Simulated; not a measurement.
# Run report: LiBr, geometry relaxation

- system: LiBr (P6₃mc, 4 atoms in the cell)
- method: DFT, r2SCAN, plane waves, PAW, no spin polarisation

The structure was built on a prototype by a generator. The geometry comes from this level: PBE. Figures and captions count atoms from 1; the log counts them from 0 in places.

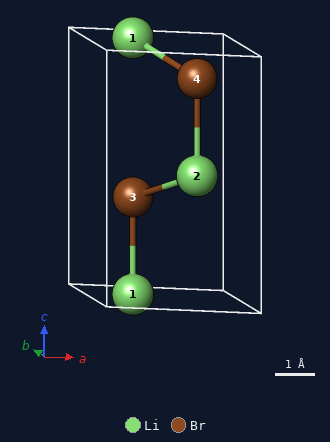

The starting structure (ball-and-stick view of the cell of the calculation, seen slightly off an axis; atoms are numbered from 1 in the order of the input). An atom can appear more than once, as a periodic image.

**Results in brief**

```json
{"quantity": "outcome", "value": "converged"}
{"quantity": "space group (tolerance 0.01 Å)", "value": "P6₃mc (186)"}
{"quantity": "electrons treated", "value": "20"}
{"quantity": "free energy", "value": "−6002.9556 eV"}
{"quantity": "Fermi energy", "value": "2.646 eV"}
{"quantity": "pressure", "value": "0.00 GPa"}
{"quantity": "final volume", "value": "100.11 Å³"}
{"quantity": "largest force (length of the vector) at the end", "value": "under 0.001 eV/Å"}
{"quantity": "final cell", "value": "a = 4.158 Å, b = 4.158 Å, c = 6.687 Å, α = 90.00°, β = 90.00°, γ = 120.00°"}
{"quantity": "hardware", "value": "2 threads of Arm Neoverse V2, 24 GiB of memory available, shared host"}
{"quantity": "wall time", "value": "12 s (CPU time 23 s)"}
{"quantity": "peak memory", "value": "0.52 GiB"}
```

**Input file**
```yaml
crystal:
  lattice:
    - [4.1913073149, 0.0, 0.0]
    - [-2.0956536575, 3.6297786098, 0.0]
    - [0.0, 0.0, 6.7422399942]
  atoms:
    - { symbol: Li, position: [0.3333333333, 0.6666666667, -0.0022592016] }
    - { symbol: Li, position: [0.6666666667, 0.3333333333, 0.4977407984] }
    - { symbol: Br, position: [0.3333333333, 0.6666666667, 0.3772592016] }
    - { symbol: Br, position: [0.6666666667, 0.3333333333, 0.8772592016] }
kpoints:
  mp_grid: { grid: [6, 6, 4] }
hamiltonian:
  xc: r2scan
scf:
  occupations: { method: fermi_dirac, width: 0.02 }
relax:
  f_tol: 0.005
  cell: {}
```

Run as:
```bash
dft run input.yaml --threads 2 --pin off --max-ram 2211MiB --backend cpu --events-out ev --progress --plain --runs-dir out
```

**Output**
```
Engine: dft, aarch64-unknown-linux-gnu
Pseudopotentials: kind: paw
Pseudopotential: Li, paw, valence charge 3, recommended cutoff 500 eV (meta_gga), Li.paw
Pseudopotential: Br, paw, valence charge 7, recommended cutoff 500 eV (meta_gga), Br.paw
Functional definition: r2SCAN
  parameter k0 = 0.174
  parameter k1 = 0.065
  parameter a1 = 4.9479
  exchange = r2scan_x(k0 = k0, k1 = k1, a1 = a1)
  correlation = r2scan_c
Crystal: 4 atoms, lattice volume = 102.573 Å³
Basis set: ecut = 500 eV, 2623 PW (Γ), exchange–correlation on 128×128×200 points (64 copies of the dense FFT grid, shifted against one another)
Bands: 14, of which v1, the nominal top of the filled ones, is band 10 counted from 1 (9 counted from 0)
Symmetry: 12 space group operations
Space group: P63mc (ITA 186), of the structure as read, at distance tolerance 4.7e-5 Å
k-points: 21 of 144 (time reversal used)
Non-local potential: Li, projectors of the file, l = 0: 3, l = 1: 2, l = 2: 1
Non-local potential: Br, projectors of the file, l = 0: 2, l = 1: 2, l = 2: 2
PAW form: soft (Blöchl's): semilocal exchange-correlation on the pseudo side does not see the compensation charge
PAW frozen core: Br, regenerated for the run's functional (the file was generated under x = pbe(κ = 0.804, μ = 0.2195149727645171), c = pbe(β = 0.06672455060314922))
PAW one-centre angular grid: Li, 302 points (default); XC on 327 of its mesh's 2665 points in the sphere
PAW one-centre angular grid: Br, 302 points (default); XC on 160 Gauss nodes
Initial density: superposition of atomic densities (neutral atoms: chi_scale 0, normalization atom), corrected by the library's trained network
Initial wavefunctions: pseudopotential atomic-orbital guess
Functional: x = r2scan, c = r2scan; τ floored in thin density (d = 2e-4 eV/Å³)
SCF iter   1: F=—  HF=-6002.913912 eV  |F-HF|=—  |Δ(HF+E_count)|=         —  Δρ=2.10e-3  dr2=5.12e-3  dr2_τ=5.66e-3  ethr=1.77e-3  ⟨swp⟩=7.8  Hψ=1968  notcnv=0
preconditioner: auto → Resta (q_TF=auto, 2.078 Å⁻¹)  ε∞=2.4  [insulator: Δε(μ)=5.626 eV  Ē_g=12.415 eV  σ=0.020 eV  W_gap=1.00  n_scr=22 (ndim 8)  ℏωp=14.7 eV  f_vac=0.039  D(μ)=0.00/eV (n_scr^D=0)  ε∞_Penn≈2.4]
SCF iter   2: F=—  HF=-6002.951377 eV  |F-HF|=—  |Δ(HF+E_count)|=   3.75e-2  Δρ=1.16e-3  dr2=1.67e-3  dr2_τ=4.35e-5  ethr=2.56e-5  ⟨swp⟩=3.0  Hψ=840  notcnv=0
SCF iter   3: F=—  HF=-6002.951756 eV  |F-HF|=—  |Δ(HF+E_count)|=   3.79e-4  Δρ=1.51e-4  dr2=3.36e-5  dr2_τ=5.55e-6  ethr=8.37e-6  ⟨swp⟩=3.0  Hψ=588  notcnv=0
SCF iter   4: F=—  HF=-6002.951807 eV  |F-HF|=—  |Δ(HF+E_count)|=   5.10e-5  Δρ=4.45e-5  dr2=2.24e-6  dr2_τ=2.07e-7  ethr=1.68e-7  ⟨swp⟩=2.0  Hψ=543  notcnv=0
SCF iter   5: F=—  HF=-6002.951808 eV  |F-HF|=—  |Δ(HF+E_count)|=   7.45e-7  Δρ=7.20e-6  dr2=1.03e-7  dr2_τ=7.27e-9  ethr=1.12e-8  ⟨swp⟩=2.0  Hψ=420  notcnv=0
SCF iter   6: F=-6002.951808 eV  HF=-6002.951808 eV  |F-HF|=1.26e-8  |Δ(HF+E_count)|=   9.60e-8  Δρ=2.49e-6  dr2=8.93e-9  dr2_τ=3.98e-10  ethr=5.00e-10  ⟨swp⟩=4.9  Hψ=996  notcnv=0
SCF 1 converged in 6 iterations: F = -6002.951808 eV  dr2 = 8.93e-9
  greatest PAW one-centre occupation: 0.999 electrons in one spin orbital (limit 2), on the Li atom at site 1 (counted from 0), in its partial waves of l = 0
relax step   1: F+E_penalty+E_count = -6002.95180790 eV  Δ(F+E_penalty+E_count) = +0.000e0 eV  max|allowed force component| = 8.450e-4 eV/Å  Δτ_max = 0.0000 Å  P = -0.482 GPa  Ω = 102.573 Å³  (6 SCF iters, dr2 threshold 1.00e-7 eV, accepted)
Crystal: 4 atoms, lattice volume = 100.691 Å³
Basis set: ecut = 500 eV, 2563 PW (Γ), exchange–correlation on 128×128×200 points (64 copies of the dense FFT grid, shifted against one another)
Initial density: handed on by an earlier stage of this run
Initial wavefunctions: those handed on with the density
iter 1 solved again at ethr=1.61e-6 eV; its pass at ethr=3.10e-3 eV (dr2=3.22e-4 eV) is discarded
SCF iter   1: F=—  HF=-6002.953738 eV  |F-HF|=—  |Δ(HF+E_count)|=         —  Δρ=4.20e-4  dr2=3.25e-4  dr2_τ=7.33e-4  ethr=1.61e-6  ⟨swp⟩=3.0  Hψ=2170  notcnv=0
automatic band count: iteration 1 solves 13 bands in place of 14: the levels show a gap, and the empty bands left out lie too high to hold charge; the band table lists the bands solved (type scf.n_extra_bands for more)
preconditioner: auto → Resta (q_TF=auto, 2.084 Å⁻¹)  ε∞=2.5  [insulator: Δε(μ)=5.628 eV  Ē_g=12.048 eV  σ=0.020 eV  W_gap=1.00  n_scr=22 (ndim 8)  ℏωp=14.8 eV  f_vac=0.032  D(μ)=0.00/eV (n_scr^D=0)  ε∞_Penn≈2.5]
SCF iter   2: F=—  HF=-6002.955567 eV  |F-HF|=—  |Δ(HF+E_count)|=   1.83e-3  Δρ=2.52e-4  dr2=1.28e-4  dr2_τ=1.72e-6  ethr=1.61e-6  ⟨swp⟩=2.0  Hψ=546  notcnv=0
SCF iter   3: F=—  HF=-6002.955560 eV  |F-HF|=—  |Δ(HF+E_count)|=   6.21e-6  Δρ=8.61e-5  dr2=1.02e-5  dr2_τ=1.64e-6  ethr=6.42e-7  ⟨swp⟩=2.0  Hψ=452  notcnv=0
SCF iter   4: F=—  HF=-6002.955567 eV  |F-HF|=—  |Δ(HF+E_count)|=   6.68e-6  Δρ=3.41e-5  dr2=1.40e-6  dr2_τ=8.20e-8  ethr=5.08e-8  ⟨swp⟩=2.0  Hψ=403  notcnv=0
SCF iter   5: F=-6002.955569 eV  HF=-6002.955569 eV  |F-HF|=3.05e-8  |Δ(HF+E_count)|=   1.71e-6  Δρ=8.58e-6  dr2=8.68e-8  dr2_τ=1.61e-8  ethr=2.00e-9  ⟨swp⟩=5.0  Hψ=1102  notcnv=0
SCF 2 converged in 5 iterations: F = -6002.955569 eV  dr2 = 8.68e-8
relax step   2: F+E_penalty+E_count = -6002.95556889 eV  Δ(F+E_penalty+E_count) = -3.761e-3 eV  max|allowed force component| = 1.786e-4 eV/Å  Δτ_max = 0.0001 Å  P = -0.117 GPa  Ω = 100.691 Å³  energy of the carried Pulay correction = +2.042e-4 eV  (5 SCF iters, dr2 threshold 4.00e-7 eV, accepted)
Crystal: 4 atoms, lattice volume = 100.105 Å³
Basis set: ecut = 500 eV, 2551 PW (Γ), exchange–correlation on 128×128×200 points (64 copies of the dense FFT grid, shifted against one another)
iter 1 solved again at ethr=1.59e-7 eV; its pass at ethr=3.10e-3 eV (dr2=3.19e-5 eV) is discarded
SCF iter   1: F=—  HF=-6002.955618 eV  |F-HF|=—  |Δ(HF+E_count)|=         —  Δρ=1.33e-4  dr2=3.32e-5  dr2_τ=7.22e-5  ethr=1.59e-7  ⟨swp⟩=3.9  Hψ=2107  notcnv=0
automatic band count: iteration 1 solves 13 bands in place of 14: the levels show a gap, and the empty bands left out lie too high to hold charge; the band table lists the bands solved (type scf.n_extra_bands for more)
preconditioner: auto → Resta (q_TF=auto, 2.086 Å⁻¹)  ε∞=2.5  [insulator: Δε(μ)=5.640 eV  Ē_g=12.057 eV  σ=0.020 eV  W_gap=1.00  n_scr=22 (ndim 8)  ℏωp=14.8 eV  f_vac=0.033  D(μ)=0.00/eV (n_scr^D=0)  ε∞_Penn≈2.5]
SCF iter   2: F=—  HF=-6002.955841 eV  |F-HF|=—  |Δ(HF+E_count)|=   2.23e-4  Δρ=8.07e-5  dr2=1.33e-5  dr2_τ=1.62e-7  ethr=1.59e-7  ⟨swp⟩=2.0  Hψ=546  notcnv=0
SCF iter   3: F=—  HF=-6002.955840 eV  |F-HF|=—  |Δ(HF+E_count)|=   6.72e-7  Δρ=2.42e-5  dr2=7.55e-7  dr2_τ=1.13e-7  ethr=6.64e-8  ⟨swp⟩=2.0  Hψ=403  notcnv=0
SCF iter   4: F=—  HF=-6002.955841 eV  |F-HF|=—  |Δ(HF+E_count)|=   9.38e-7  Δρ=8.14e-6  dr2=7.02e-8  dr2_τ=3.44e-9  ethr=3.78e-9  ⟨swp⟩=2.0  Hψ=433  notcnv=0
SCF iter   5: F=-6002.955841 eV  HF=-6002.955841 eV  |F-HF|=2.35e-9  |Δ(HF+E_count)|=   1.50e-7  Δρ=1.71e-6  dr2=3.53e-9  dr2_τ=5.53e-10  ethr=1.76e-10  ⟨swp⟩=5.0  Hψ=1075  notcnv=0
SCF 3 converged in 5 iterations: F = -6002.955841 eV  dr2 = 3.53e-9
relax step   3: F+E_penalty+E_count = -6002.95584129 eV  Δ(F+E_penalty+E_count) = -2.724e-4 eV  max|allowed force component| = 1.202e-4 eV/Å  Δτ_max = 0.0000 Å  P = +0.004 GPa  Ω = 100.105 Å³  energy of the carried Pulay correction = +2.686e-4 eV  (5 SCF iters, dr2 threshold 3.52e-8 eV, accepted)
Initial wavefunctions: pseudopotential atomic-orbital guess (no wavefunctions were taken with the density)
iter 1 solved again at ethr=1.70e-7 eV; its pass at ethr=3.10e-3 eV (dr2=3.40e-5 eV) is discarded
SCF iter   1: F=—  HF=-6002.955586 eV  |F-HF|=—  |Δ(HF+E_count)|=         —  Δρ=1.42e-5  dr2=1.67e-8  dr2_τ=1.21e-7  ethr=1.70e-7  ⟨swp⟩=3.6  Hψ=2835  notcnv=0
eigensolver tolerance schedule: the retry pair's looser diagonalisation over-reported the residual by 2042.59 of it (diagonalisation noise at 0.13 of the residual, at the tolerance the schedule requests for it); recorded, not acted on — ethr = c·dr2/N_el stays at c = 1.0e-1
preconditioner: auto → Resta (q_TF=auto, 2.086 Å⁻¹)  ε∞=2.4  [insulator: Δε(μ)=5.637 eV  Ē_g=12.413 eV  σ=0.020 eV  W_gap=1.00  n_scr=22 (ndim 8)  ℏωp=14.8 eV  f_vac=0.035  D(μ)=0.00/eV (n_scr^D=0)  ε∞_Penn≈2.4]
SCF iter   2: F=—  HF=-6002.955587 eV  |F-HF|=—  |Δ(HF+E_count)|=   5.75e-7  Δρ=7.25e-6  dr2=4.06e-9  dr2_τ=2.31e-8  ethr=8.33e-11  ⟨swp⟩=2.9  Hψ=595  notcnv=0
SCF iter   3: F=—  HF=-6002.955587 eV  |F-HF|=—  |Δ(HF+E_count)|=   6.12e-8  Δρ=5.38e-7  dr2=1.35e-10  dr2_τ=1.07e-10  ethr=2.03e-11  ⟨swp⟩=2.0  Hψ=462  notcnv=0
SCF iter   4: F=-6002.955587 eV  HF=-6002.955587 eV  |F-HF|=2.09e-11  |Δ(HF+E_count)|=  3.84e-10  Δρ=1.46e-7  dr2=1.57e-11  dr2_τ=7.45e-12  ethr=1.00e-12  ⟨swp⟩=5.0  Hψ=1131  notcnv=0
SCF 4 converged in 4 iterations: F = -6002.955587 eV  dr2 = 1.57e-11
relax step   4: F+E_penalty+E_count = -6002.95558684 eV  Δ(F+E_penalty+E_count) = +2.545e-4 eV  max|allowed force component| = 1.238e-4 eV/Å  Δτ_max = 0.0000 Å  P = +0.003 GPa  Ω = 100.105 Å³  stress off target by 6.06e-3 GPa  SCF on the basis re-selected at this cell (its energy is not comparable with the rows above)  (4 SCF iters)
```

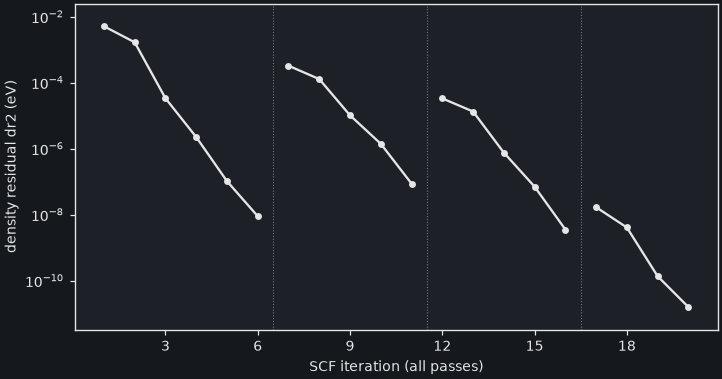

Convergence of the self-consistent field: density residual dr2 against the SCF iteration. The dotted lines part the SCF passes of the relaxation: geometry steps, rejected trials and re-solves on a re-selected basis. The passes take 6, 5, 5 and 4 iterations.

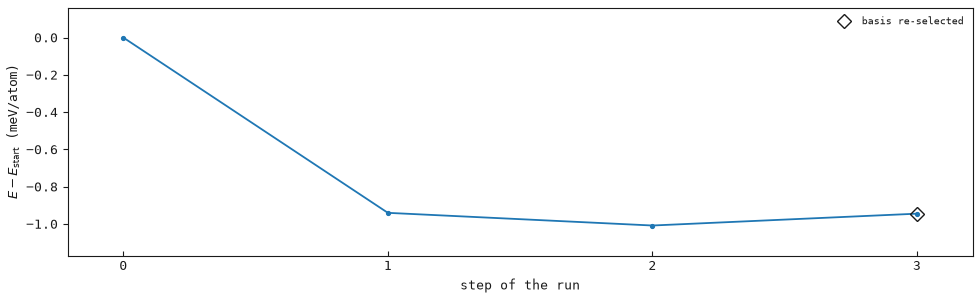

Progress of the relaxation, step by step (the first geometry is step 0 here and step 1 in the log).

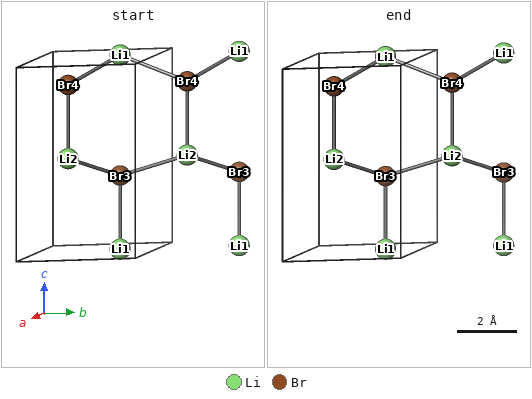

Before (left) and after (right) the relaxation, at one scale (ball-and-stick view of the cell of the calculation, repeated 1 × 2 × 1, seen slightly off an axis). After 2 geometry steps the energy has fallen by 1.0 meV per atom. Largest force component: 0.00085 eV/Å at the start, 0.00012 eV/Å at the end. The pressure goes from −0.48 to 0.00 GPa. No atom moves by more than 0.005 Å relative to the cell. The volume changes by −2.4 %, with a = b 4.191 → 4.158 Å (−0.8 %), c 6.742 → 6.687 Å (−0.8 %). Among the contacts that change: Li1–Br3 2.559 → 2.538 Å, Li1–Br4 2.553 → 2.532 Å. The space group stays P6_3mc (No. 186). A last SCF at the same geometry on a re-selected plane-wave basis shifts the energy by +0.1 meV per atom. (Atoms are counted from 1 in the order of the input.)

```
basis re-selected at this cell: Δ(F+E_penalty+E_count) = +2.545e-4 eV, ΔP = -0.001 GPa vs the last step (what re-selecting the basis moved, of the pressure what is left beyond the Pulay correction that the steps carried, after the strain that the cell walked since its last selection, with what the two solves' SCF thresholds leave and, on support functions, any second-order correction that the steps lacked; it is no measure of the basis error at this ecutwfc). This SCF's stress stands 6.06e-3 GPa from its target on what of the cell is left free (relax.cell.stress_tol is 5.00e-2 GPa) and its largest allowed force component is 1.24e-4 eV/Å (relax.f_tol is 5.00e-3 eV/Å): within both
SCF converged after 4 iterations
Free energy (F): -6002.955587 eV
Harris-Foulkes:  -6002.955587 eV  (|F-HF|=2.09e-11)
Internal energy: -6002.955587 eV  (E = F + TS)
E sigma→0 (E₀):  -6002.955587 eV
Fermi energy:    2.646467 eV
--- Per-component energies (eV) ---
  E_band       = -247.361228
  E_kinetic    = 313.236716
  E_local      = -756.242220  (includes V_loc(G=0)·N_el)
  E_nonlocal   = 73.541280
  E_hartree    = 211.500099
  E_xc         = -524.214324
  E_vxc        = -261.498037  (∫ρ·V_xc dr)
  E_paw        = -4583.939069  (= ΣΔE_a)
  E_vpaw       = -53.106349  (= ΣTr[D̂ρ^β])
  E_aug_tail   = -0.000201  (compensation charges beyond the density's cutoff)
  E_vtau       = 13.707394  (kinetic-family band-sum trace: ∫τ·v_τ [+ j·A + Jᵃ·Aᵃ] dr)
  E_ewald      = -736.521480
  E_core_change = -0.316387  (= ΣΔE_core)
  E_smearing   = -0.000000  (= −TS)
  E_closure    = 0.000000  (closes the sum)
  Σ components = -6002.955587   (vs F -6002.955587, Δ=0.00e0)
--- Forces (eV/Å), atoms counted from 1 ---
  atom   1  Li    -0.00000000     0.00000000     0.00004387
  atom   2  Li     0.00000000     0.00000000     0.00004387
  atom   3  Br     0.00000000     0.00000000    -0.00020363
  atom   4  Br    -0.00000000     0.00000000    -0.00020363
  max |Σ_I F_I| component: 3.20e-4 eV/Å
--- Stress (GPa, compression-positive) ---
        0.001733      -0.000000       0.000000
       -0.000000       0.001733       0.000000
        0.000000       0.000000       0.006063
  P = ⅓ Tr σ = 0.0032 GPa (0.032 kbar)
--- Relaxed structure (3 steps of the walk, 3 accepted, 1 SCFs on fresh bases) ---
  F+E_penalty+E_count = -6002.95558684 eV   max|allowed force component| = 1.238e-4 eV/Å   (the final SCF, on the basis selected at the relaxed cell)
  cell:  # Å, volume = 100.1053 Å³
    - [4.157747932276064, 2.8636175658856385e-11, 1.7244292244268639e-34]
    - [-2.0788739661628317, 3.6007153318689746, -8.622146122237177e-35]
    - [2.773959247206608e-34, -1.849306164804405e-34, 6.686672874957992]
  atoms:
    - { symbol: Li, position: [0.33333333333333326, 0.6666666666666666, -0.0022693068742099826] }
    - { symbol: Li, position: [0.6666666666666666, 0.3333333333333333, 0.49773069312579] }
    - { symbol: Br, position: [0.33333333333333326, 0.6666666666666666, 0.3772693068742099] }
    - { symbol: Br, position: [0.6666666666666666, 0.3333333333333333, 0.87726930687421] }
```

**Trajectory as extended XYZ (Å, eV, eV/Å), 4 frames, from step=1 to step=4**
```
4
Lattice="4.1913 0.0000 0.0000 -2.0957 3.6298 0.0000 0.0000 0.0000 6.7422" Properties=species:S:1:pos:R:3:forces:R:3 step=1 energy=-6002.95181 pressure_GPa=-0.48
Li    0.0000    2.4199   -0.0152    0.0000   0.0000   0.0008
Li    2.0957    1.2099    3.3559    0.0000   0.0000   0.0008
Br    0.0000    2.4199    2.5436    0.0000   0.0000  -0.0009
Br    2.0957    1.2099    5.9147    0.0000   0.0000  -0.0009
4
Lattice="4.1660 0.0000 0.0000 -2.0830 3.6078 0.0000 0.0000 0.0000 6.6993" Properties=species:S:1:pos:R:3:forces:R:3 step=2 energy=-6002.95557 pressure_GPa=-0.12
Li    0.0000    2.4052   -0.0153    0.0000   0.0000   0.0001
Li    2.0830    1.2026    3.3344    0.0000   0.0000   0.0001
Br    0.0000    2.4052    2.5275    0.0000   0.0000  -0.0003
Br    2.0830    1.2026    5.8772    0.0000   0.0000  -0.0003
4
Lattice="4.1577 0.0000 0.0000 -2.0789 3.6007 0.0000 0.0000 0.0000 6.6867" Properties=species:S:1:pos:R:3:forces:R:3 step=3 energy=-6002.95584 pressure_GPa=0.00
Li    0.0000    2.4005   -0.0152    0.0000   0.0000   0.0000
Li    2.0789    1.2002    3.3282    0.0000   0.0000   0.0000
Br    0.0000    2.4005    2.5227    0.0000   0.0000  -0.0002
Br    2.0789    1.2002    5.8660    0.0000   0.0000  -0.0002
4
Lattice="4.1577 0.0000 0.0000 -2.0789 3.6007 0.0000 0.0000 0.0000 6.6867" Properties=species:S:1:pos:R:3:forces:R:3 step=4 energy=-6002.95559 pressure_GPa=0.00
Li    0.0000    2.4005   -0.0152    0.0000   0.0000   0.0000
Li    2.0789    1.2002    3.3282    0.0000   0.0000   0.0000
Br    0.0000    2.4005    2.5227    0.0000   0.0000  -0.0002
Br    2.0789    1.2002    5.8660    0.0000   0.0000  -0.0002
```
